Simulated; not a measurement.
## Electronic structure of TiO2 in real space

The calculation's input:

```
crystal:
  lattice:
    - [3.3885465793, 0.0, 0.0]
    - [0.0, 3.3885465793, 0.0]
    - [0.0, 0.0, 5.3415777825]
  atoms:
    - { symbol: Ti, position: [0.5, 0.5, 0.5] }
    - { symbol: Ti, position: [0.0, 0.0, 0.0] }
    - { symbol: O, position: [0.0, 0.5, 0.6568216089] }
    - { symbol: O, position: [0.5, 0.0, 0.8431783911] }
    - { symbol: O, position: [0.5, 0.0, 0.3431783911] }
    - { symbol: O, position: [0.0, 0.5, 0.1568216089] }
kpoints:
  mp_grid: { grid: [8, 8, 4] }
hamiltonian:
  xc: pbesol
scf:
  occupations: { method: fermi_dirac, width: 0.02 }
relax:
  f_tol: 0.005
  cell: {}
output:
  write_density: true
  write_potential: true
  elf: true
  volumetric_format: npy
```

Launched as:

```sh
dft run input.yaml --threads 2 --pin off --max-ram 20275MiB --backend cpu --events-out ev --progress --plain --runs-dir out
```

Below, planes, directions and counts refer to the conventional cell (a = 3.36 Å, b = 3.36 Å, c = 5.13 Å, α = 90.00°, β = 90.00°, γ = 90.00°).

The fields are those of the relaxed geometry.

Space group P4₂/nmc; a structure from a database of computed crystals, not necessarily the ambient phase; started from the tetragonal host prototype, which need not be the ambient phase; computed without spin polarisation.

Method: DFT, PBEsol, plane waves, PAW.

In a PAW calculation such maps are meaningful between the atoms, not at the nuclei.

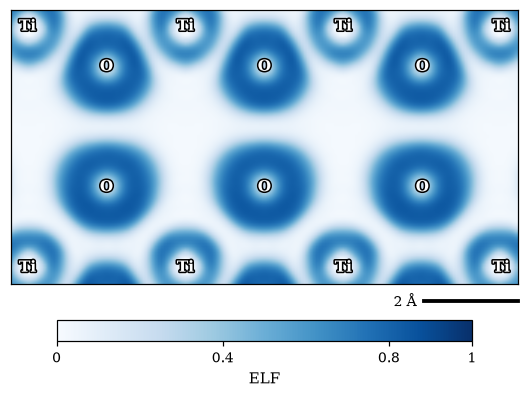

Figure 1. ELF on the (100) plane of the conventional cell.

### What do the fields say about this system?

Atoms in the plane: Ti and O.
Ti–O (1.89 Å): the ELF peaks at about 0.85 in the valence shell of O, 0.6 Å from its nucleus, and is about 0.25 at the midpoint; no shared electron pair shows on this line.
The features right at Ti lie inside the PAW spheres, where the map follows smoothed inner orbitals and isn't to be read closely.

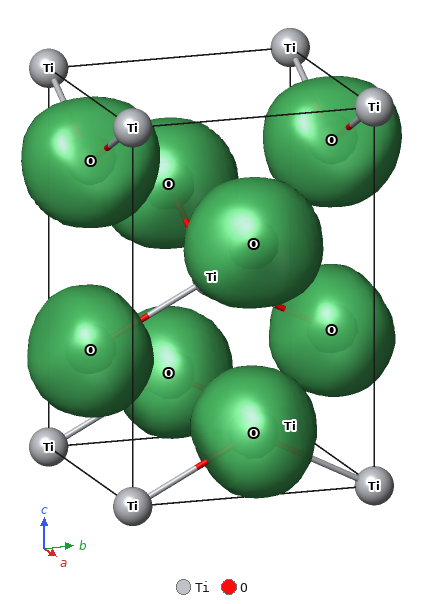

Figure 2. Isosurface of the ELF at 0.65 (green), seen slightly off an axis. Core shells and regions of very low density are left out. Sticks mark near contacts.

### Identify the bonds, lone pairs and shells in this picture.

At this value the surface marks out four regions wrapped around O (the valence shell of each), counted in one cell of 6 atoms. Any copies at cell faces, edges or corners count once.

### Does the calculation give a band gap?

It is gapped, with a Kohn–Sham gap of 2.5 eV on the k-point mesh, an upper bound to the gap of this method.

The PBEsol relaxation behind this (6 atoms in its input) needed 16 s of wall time on 2 threads of AMD EPYC 7R13 (Zen 3), with a peak memory of 0.61 GiB. The machine was shared with other jobs. The program was a development build.
